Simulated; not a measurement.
System: Mo, space group Im-3m (No. 229) (one of a set of cubic test structures, which need not be the stable phase).

Input of one of the runs behind the figure:
```
crystal:
  lattice:
    - [-1.569395653639, 1.569395653639, 1.569395653639]
    - [1.569395653639, -1.569395653639, 1.569395653639]
    - [1.569395653639, 1.569395653639, -1.569395653639]
  atoms:
    - { symbol: Mo, position: [0.0, 0.0, 0.0] }
kpoints:
  mp_grid: { grid: [6, 6, 6] }
hamiltonian:
  xc: hse06
  pseudopotentials:
    kind: paw
    paw:
      Mo: "pseudopotentials/pbe/paw/dft_paw_generated_hard_1/Mo.paw"
scf:
  occupations: { method: fermi_dirac, width: 0.1 }
  convergence: { dr2_threshold: "1e-10 eV" }
  exx: { energy_threshold: "1e-8 eV", singularity: regularized }
output:
  forces: true
  stress: true
  eigenvalues: true
```

Command:
```bash
dft run input.yaml --threads 2
```

Method: equation of state of a cubic crystal from periodic Kohn-Sham density functional theory without spin, third-order Birch-Murnaghan fit to the free energies; pressure corrected for the finite basis (development build). Level: HSE06.

```csv
setting,value
structure type,bcc
atoms in cell,1
space group number,229
lattice centring,body-centred primitive
k mesh,6×6×6
occupation method,Fermi–Dirac
occupation width,0.1 eV
wave cutoff,700 eV
datasets,hard PAW
density tolerance,1e-10 eV
bands,11
density cutoff ratio,4
search for lower states,default
exchange singularity,regularized
```

Predict the energy above the lowest point and pressure against volume. The volume takes the values 14.52, 14.99, 15.46, 15.94, 16.41 Å³/atom.

A third-order Birch–Murnaghan fit gives V0 = 15.34 Å³/atom, B0 = 296 GPa and B′ = 4.3. The energy above the lowest point is 44.2 meV/atom at volume 14.52 Å³/atom and 60.3 meV/atom at 16.41 Å³/atom; the lowest computed point is at volume 15.46 Å³/atom (0.0 meV/atom), and no other minimum shows. The pressure falls from 18.4 GPa at volume 14.52 Å³/atom to −17.3 GPa at 16.41 Å³/atom, and changes sign near 15.35 Å³/atom.

```csv
volume (Å³/atom),energy above the lowest point (meV/atom),pressure (GPa)
14.52,44.2,18.4
14.99,6.8,7.2
15.46,0.0,-2.3
15.94,19.1,-10.4
16.41,60.3,-17.3
```

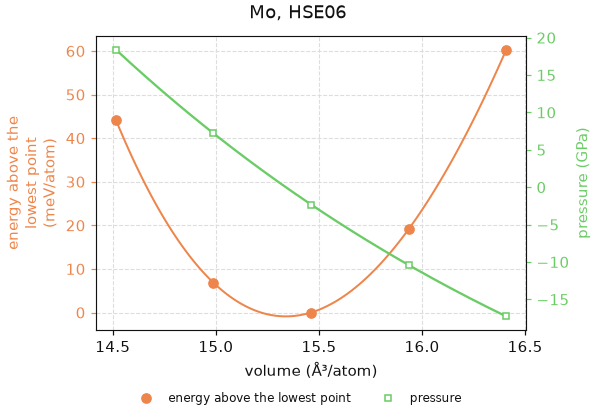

Note: coarse k-mesh, values are not converged in k; pseudopotentials made with PBE, not this functional.
